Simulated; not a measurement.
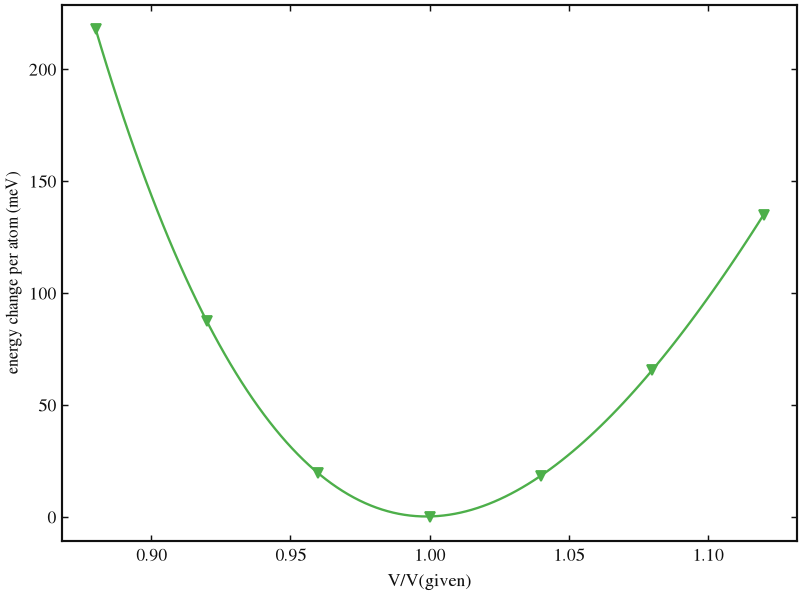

The picture above shows the energy change per atom against V/V(given) for Pt, space group P6/mmm (No. 191).

Starting cell:
```yaml
crystal:
  lattice:
    - [4.53399, 0.00000, 0.00000]
    - [-2.26699, 3.92655, 0.00000]
    - [0.00000, 0.00000, 2.70297]
  atoms:
    - { symbol: Pt, position: [0.00000, 0.00000, 0.00000] }
    - { symbol: Pt, position: [0.33333, 0.66667, 0.50000] }
    - { symbol: Pt, position: [0.66667, 0.33333, 0.50000] }
```

Computed with an electronic-structure code: plane-wave DFT, scalar-relativistic PAW made under PBE with cores redone for the functional, no dispersion; the given relaxed cell is scaled uniformly, energy at zero smearing counts from the unscaled cell, pressure at the given Fermi-Dirac smearing is positive in compression. Level: PBE, no spin polarisation.

```
       setting   value
   wave cutoff  420 eV
smearing width  0.1 eV
        k mesh  9×9×13
```

V(given) is 16.04 Å³/atom.

From this curve and the settings, what does the calculation give for the pressure at the same points?

The pressure falls from 42.16 GPa at V/V(given) 0.88 to −19.27 GPa at 1.12, and changes sign near 1.00.

| V/V(given) | pressure (GPa) |
| --- | --- |
| 0.88 | 42.16 |
| 0.92 | 24.44 |
| 0.96 | 10.69 |
| 1.00 | 0.04 |
| 1.04 | −8.17 |
| 1.08 | −14.48 |
| 1.12 | −19.27 |

Time and hardware: 7 timed runs behind this (PBE equation of state; inputs of 3 atoms) took 5.1 to 12 s of wall time each (median 9 s), on one thread of Intel Xeon Platinum 8259CL (Skylake/Cascade Lake). Launch command: `dft run input.yaml --threads 1 --pin off --max-ram 3584MiB --backend cpu --events-out ev --progress --plain --runs-dir out`. The hosts were shared, and the program was a development build.
